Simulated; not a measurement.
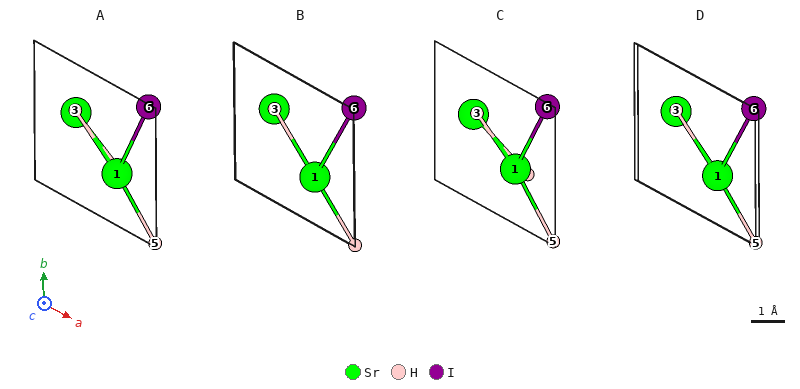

4 geometries from one relaxation of a crystal of Sr2H3I (built on the Hg2I3Br-8 type type), in shuffled order. The picture is a ball-and-stick view of the cell of the calculation, reduced to other axes, seen along the c axis. Lengths and directions refer to the drawn axes.

Case: shaken.

Level of theory: DFT, PBEsol, plane waves, PAW. Settings: plane-wave cutoff 420 eV; k-point mesh 6 × 6 × 2; occupations fermi dirac; smearing width 0.05 eV; no spin polarisation; cell and atoms relaxed; force threshold 0.01 eV/Å; at most 120 steps.

### Put them in the order of the run, from the start to the converged end.

C, A, D, B. They are steps 0, 1, 2, 7, at +198 meV per atom, +56.6 meV per atom, +17.8 meV per atom relative to the last. An H atom moves most relative to the cell: 0.40 Å roughly along [−3 −2 −1]. By element the largest moves are H 0.40 Å, Sr 0.31 Å, I 0.27 Å. The drawn cell changes as follows: a 4.188 → 4.173 Å (−0.4 %), b 4.217 → 4.173 Å (−1.0 %), c 7.541 → 7.529 Å (−0.2 %), α 90.1° → 90.0°, β 90.3° → 90.0°, γ 119.0° → 120.0°; the volume changes by −2.5 %. Among the contacts that change: H–Sr 2.909 → 2.425 Å, Sr–Sr 3.170 → 3.629 Å, H–Sr 2.341 → 2.765 Å, I–Sr 3.812 → 3.406 Å. Bond angles that change, for instance: Sr–H–Sr 120.8° → 98.0°, Sr–H–Sr 136.5° → 118.7°, Sr–H–Sr 132.1° → 118.7°. The space group (tolerance 0.01 Å) goes from P1 (No. 1) to P-3m1 (No. 164). After 6 accepted moves (7 points after the start) the energy has fallen by 198 meV per atom. Largest force component: 2 eV/Å at the start, 0.0043 eV/Å at the end. The pressure goes from 2.90 to −0.01 GPa. The SCF was repeated once at an unchanged geometry on a basis and grid sized afresh for the cell, which shifted the energy by 0.1 meV per atom at most.

The PBEsol relaxation behind this (6 atoms in its input) took 44 s of wall time on 2 threads of Arm Neoverse V2, with a peak memory of 0.4 GiB. The command was `dft run input.yaml --threads 2 --pin off --max-ram 2211MiB --backend cpu --events-out ev --progress --plain --runs-dir out`. The host was shared with other jobs. The program was a development build.
